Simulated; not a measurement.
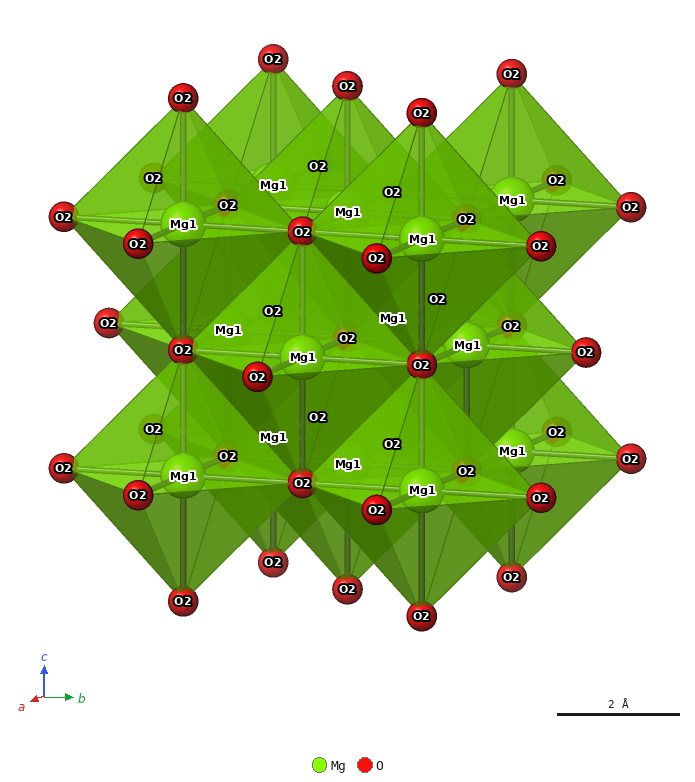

The structure (polyhedral view of the cell 4 times as large as that of the calculation, set on its symmetry axes, seen slightly off an axis; polyhedra are completed across the faces of the cell; atoms are numbered from 1 in the order of the input).

## Two runs on MgO

System: MgO (2 atoms in the cell).
Method of run A: DFT, LDA, plane waves, PAW, no spin polarisation.

The structure was built on a prototype by a generator. The geometry comes from this level: r2SCAN. Text and figures count atoms from 1; the logs count them from 0 in places.

### Input file, run A
```yaml
crystal:
  lattice:
    - [0.0, 2.1021674168, 2.1021674168]
    - [2.1021674168, 0.0, 2.1021674168]
    - [2.1021674168, 2.1021674168, 0.0]
  atoms:
    - { symbol: Mg, position: [0.0, 0.0, 0.0] }
    - { symbol: O, position: [0.5, 0.5, 0.5] }
kpoints:
  mp_grid: { grid: [10, 10, 10] }
  band_path:
    path:
      - [0.0, 0.0, 0.0]
      - [0.5, 0.0, 0.5]
      - [0.625, 0.25, 0.625]
      - [0.375, 0.375, 0.75]
      - [0.5, 0.5, 0.5]
      - [0.5, 0.25, 0.75]
    npoints: 1
hamiltonian:
  xc: lda
scf:
  occupations: { method: fixed }
  n_extra_bands: 4
output:
  forces: true
  stress: true
  eigenvalues: true
  write_density: true
  write_potential: true
  elf: true
  volumetric_format: npy
```

Launched with:
```bash
dft run input.yaml --threads 4 --pin off --max-ram 7372MiB --backend cpu --events-out ev --progress --plain --runs-dir out
```

Hardware: 4 threads of Arm Neoverse V2, 24 GiB of memory available, shared host.

### Output, shortened to warnings, some set-up lines, iterations and results (run A)
```
Basis set: ecut = 420 eV, 339 PW (Γ)
Symmetry: 48 space group operations
k-points: 47 of 1000
Initial density: superposition of atomic densities (neutral atoms: chi_scale 0, normalization atom), corrected by the library's trained network
[...]
SCF iter   1: F=—  HF=-2460.072893 eV  |F-HF|=—  |Δ(HF+E_count)|=         —  Δρ=1.74e-2  dr2=4.49e-2  ethr=1.77e-3  ⟨swp⟩=4.6  Hψ=2968  notcnv=0  defer=76
SCF iter   2: F=—  HF=-2460.058676 eV  |F-HF|=—  |Δ(HF+E_count)|=   1.42e-2  Δρ=8.96e-3  dr2=7.95e-3  ethr=2.81e-4  ⟨swp⟩=2.4  Hψ=1180  notcnv=0  defer=91
SCF iter   3: F=—  HF=-2460.055841 eV  |F-HF|=—  |Δ(HF+E_count)|=   2.83e-3  Δρ=1.93e-3  dr2=3.84e-4  ethr=4.97e-5  ⟨swp⟩=2.0  Hψ=824  notcnv=0  defer=92
SCF iter   4: F=—  HF=-2460.055615 eV  |F-HF|=—  |Δ(HF+E_count)|=   2.26e-4  Δρ=3.95e-4  dr2=1.30e-5  ethr=2.40e-6  ⟨swp⟩=2.0  Hψ=994  notcnv=0  defer=91
SCF iter   5: F=—  HF=-2460.055609 eV  |F-HF|=—  |Δ(HF+E_count)|=   5.52e-6  Δρ=2.23e-5  dr2=6.33e-8  ethr=8.12e-8  ⟨swp⟩=2.0  Hψ=875  notcnv=0
SCF iter   6: F=-2460.055609 eV  HF=-2460.055609 eV  |F-HF|=9.32e-11  |Δ(HF+E_count)|=   1.77e-8  Δρ=2.47e-6  dr2=5.49e-10  ethr=3.96e-10  ⟨swp⟩=7.2  Hψ=3828  notcnv=0
SCF 1 converged in 6 iterations: F = -2460.055609 eV  dr2 = 5.49e-10
NSCF: frozen V_eff on 6 k-points
SCF converged after 6 iterations
Free energy (F): -2460.055609 eV
Harris-Foulkes:  -2460.055609 eV  (|F-HF|=9.32e-11)
Internal energy: -2460.055609 eV  (E = F + TS)
E sigma→0 (E₀):  -2460.055609 eV
Fermi energy:    7.829321 eV
--- Per-component energies (eV) ---
  E_band       = -294.498291
  E_kinetic    = 254.785229
  E_local      = -1597.791970  (includes V_loc(G=0)·N_el)
  E_nonlocal   = 145.535354
  E_hartree    = 550.628499
  E_xc         = -103.692478
  E_vxc        = -133.833059  (∫ρ·V_xc dr)
  E_paw        = -418.033794  (= ΣΔE_a)
  E_vpaw       = -64.453759  (= ΣTr[D̂ρ^β])
  E_aug_tail   = 0.002575  (compensation charges beyond the density's cutoff)
  E_ewald      = -1291.736425
  E_core_change = 0.247401  (= ΣΔE_core)
  E_smearing   = -0.000000  (= −TS)
  E_closure    = 0.000000  (closes the sum)
  Σ components = -2460.055609   (vs F -2460.055609, Δ=0.00e0)
--- Forces (eV/Å), atoms counted from 1 ---
  atom   1  Mg    -0.00000000     0.00000000     0.00000000
  atom   2  O      0.00000000    -0.00000000    -0.00000000
  max |Σ_I F_I| component: 1.31e-29 eV/Å
--- Stress (GPa, compression-positive) ---
       -5.236807       0.000000       0.000000
        0.000000      -5.236807      -0.000000
       -0.000000      -0.000000      -5.236807
  P = ⅓ Tr σ = -5.2368 GPa (-52.368 kbar)
```

The input of run B differs as follows (lines with − go, lines with + come):
```diff
-  xc: lda
+  xc: r2scan
```

How does run B compare with run A?

The total energies belong to different methods, so their difference says nothing on which is more stable or more accurate. The gap on the mesh goes from 4.71 to 5.68 eV. The pressure goes from −5.24 to 0.01 GPa. The functional changes from LDA to r2SCAN. The number of SCF iterations is the same. The default cutoff goes from 420 to 500 eV with the change. The plane waves at Γ go from 339 to 459.

### Output, shortened to warnings, some set-up lines, iterations and results (run B)
```
Basis set: ecut = 500 eV, 459 PW (Γ), exchange–correlation on 96×96×96 points (64 copies of the dense FFT grid, shifted against one another)
Symmetry: 48 space group operations
k-points: 47 of 1000
Initial density: superposition of atomic densities (neutral atoms: chi_scale 0, normalization atom), corrected by the library's trained network
[...]
SCF iter   1: F=—  HF=-2498.250903 eV  |F-HF|=—  |Δ(HF+E_count)|=         —  Δρ=9.83e-3  dr2=1.03e-2  dr2_τ=7.15e-2  ethr=1.77e-3  ⟨swp⟩=4.7  Hψ=2985  notcnv=0  defer=80
SCF iter   2: F=—  HF=-2498.334969 eV  |F-HF|=—  |Δ(HF+E_count)|=   8.41e-2  Δρ=4.72e-3  dr2=1.63e-3  dr2_τ=2.33e-4  ethr=6.46e-5  ⟨swp⟩=2.9  Hψ=1475  notcnv=0  defer=92
SCF iter   3: F=—  HF=-2498.335019 eV  |F-HF|=—  |Δ(HF+E_count)|=   5.02e-5  Δρ=9.54e-4  dr2=8.53e-5  dr2_τ=1.43e-5  ethr=1.02e-5  ⟨swp⟩=3.0  Hψ=851  notcnv=0  defer=92
SCF iter   4: F=—  HF=-2498.335013 eV  |F-HF|=—  |Δ(HF+E_count)|=   6.58e-6  Δρ=2.18e-4  dr2=5.68e-6  dr2_τ=8.79e-7  ethr=5.33e-7  ⟨swp⟩=2.0  Hψ=720  notcnv=0  defer=43
SCF iter   5: F=-2498.335011 eV  HF=-2498.335011 eV  |F-HF|=6.75e-8  |Δ(HF+E_count)|=   1.55e-6  Δρ=2.83e-5  dr2=7.76e-8  dr2_τ=1.85e-8  ethr=3.55e-8  ⟨swp⟩=2.0  Hψ=737  …
SCF iter   6: F=-2498.335011 eV  HF=-2498.335011 eV  |F-HF|=1.14e-9  |Δ(HF+E_count)|=   9.17e-8  Δρ=8.52e-6  dr2=2.53e-9  dr2_τ=1.05e-9  ethr=4.85e-10  ⟨swp⟩=7.4  Hψ=3742  …
SCF 1 converged in 6 iterations: F = -2498.335011 eV  dr2 = 2.53e-9
NSCF: frozen V_eff on 6 k-points
SCF converged after 6 iterations
Free energy (F): -2498.335011 eV
Harris-Foulkes:  -2498.335011 eV  (|F-HF|=1.14e-9)
Internal energy: -2498.335011 eV  (E = F + TS)
E sigma→0 (E₀):  -2498.335011 eV
Fermi energy:    7.786032 eV
--- Per-component energies (eV) ---
  E_band       = -311.230355
  E_kinetic    = 256.748642
  E_local      = -1601.532411  (includes V_loc(G=0)·N_el)
  E_nonlocal   = 142.538181
  E_hartree    = 554.982034
  E_xc         = -103.294055
  E_vxc        = -149.071047  (∫ρ·V_xc dr)
  E_paw        = -455.983861  (= ΣΔE_a)
  E_vpaw       = -79.515162  (= ΣTr[D̂ρ^β])
  E_aug_tail   = 0.001032  (compensation charges beyond the density's cutoff)
  E_vtau       = 9.637009  (kinetic-family band-sum trace: ∫τ·v_τ [+ j·A + Jᵃ·Aᵃ] dr)
  E_ewald      = -1291.736425
  E_core_change = -0.058149  (= ΣΔE_core)
  E_smearing   = -0.000000  (= −TS)
  E_closure    = 0.000000  (closes the sum)
  Σ components = -2498.335011   (vs F -2498.335011, Δ=0.00e0)
--- Forces (eV/Å), atoms counted from 1 ---
  atom   1  Mg    -0.00000000     0.00000000     0.00000000
  atom   2  O      0.00000000    -0.00000000    -0.00000000
  max |Σ_I F_I| component: 9.89e-30 eV/Å
--- Stress (GPa, compression-positive) ---
        0.013202      -0.000000       0.000000
        0.000000       0.013202      -0.000000
        0.000000       0.000000       0.013202
  P = ⅓ Tr σ = 0.0132 GPa (0.132 kbar)
```

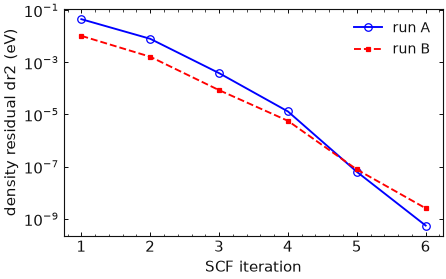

Convergence of the two runs: density residual dr2 against the SCF iteration. Run A takes 6 iterations in all, and run B takes 6.

### The two runs side by side

| quantity | run A | run B |
| --- | --- | --- |
| outcome | converged | converged |
| free energy per atom (eV) | −1230.0278 | −1249.1675 |
| gap on the mesh (eV) | 4.71 | 5.68 |
| pressure (GPa) | −5.24 | 0.01 |
| largest force (eV/Å) | 0.000 | 0.000 |
| SCF iterations | 6 | 6 |
| irreducible k-points | 47 | 47 |
| plane waves at Γ | 339 | 459 |

For run A: The cell is under a tension of 5.2 GPa at this level, so it is not at its volume of zero pressure.

Wall time of the runs with 2 atoms in the input: LDA single point, 0.41 s; r2SCAN single point, 0.79 s. They ran on 4 threads of Arm Neoverse V2. The times give a sense of scale, and aren't a controlled comparison. The machines were shared, and the program was a development build.
